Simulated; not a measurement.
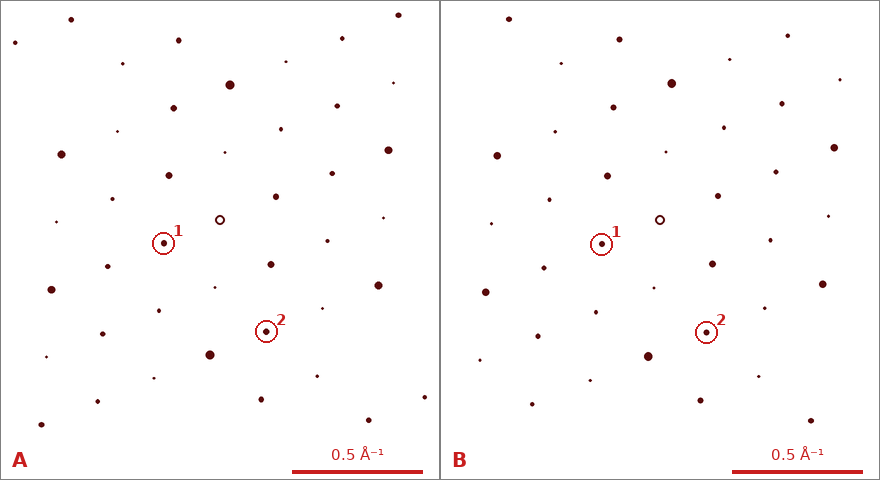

Kinematic electron diffraction patterns (300 kV, B = 0.5 Å², same scale) along [101] of the run's own cell, for the start and the end of one relaxation of Tl2Br3 with the program, DFT PBE, scalar-relativistic, plane waves, PAW. k mesh 12×12×6. The start is a generated model structure, and the relaxation ends in the nearest stationary point of its symmetry, not necessarily the ground state. Spot 1 is 0 -1 0 and spot 2 is 2 -1 -2 in both.

Start structure:

```
Tl Br
1.0
     4.92012    0.00000    0.00000
    -2.46006    4.26095    0.00000
     0.00000    0.00000    8.67634
Tl Br
2 3
Direct
  0.33333 0.66667 0.20445
  0.66667 0.33333 0.79555
  0.00000 0.00000 0.00000
  0.33333 0.66667 0.65605
  0.66667 0.33333 0.34395
```

Which pattern belongs to the start structure, and which to the relaxed one?

A is the start: its cell gives d(1) = 4.261 Å, d(2) = 2.140 Å and an angle of 90.0°. B is the relaxed structure, with d(1) = 4.119 Å (-3.3 %), d(2) = 2.129 Å (-0.5 %) and 90.0°.

What did the relaxation do to the structure and the energy?

The volume changed by +3.0 % to 37.48 Å³ an atom; with the mean shift removed, the atoms moved by up to 0.04 Å relative to the cell (Tl most); the space group stayed P-3m1 (No. 164); the free energy fell by 5 meV an atom. Relaxed cell: a = 4.756 Å, b = 4.756 Å, c = 9.563 Å, α = 90.00°, β = 90.00°, γ = 120.00°.

A run of the PBE cell relaxation behind this (5 atoms in its input) took 3.6 min of wall time on one thread of Arm Neoverse V1, with a peak memory of 0.67 GiB. Launch command: `dft run input.yaml --threads 1 --pin off --max-ram 2560MiB --backend cpu --events-out ev --progress --plain --runs-dir out`. The host was shared, so the time is rough. The program was a development build.
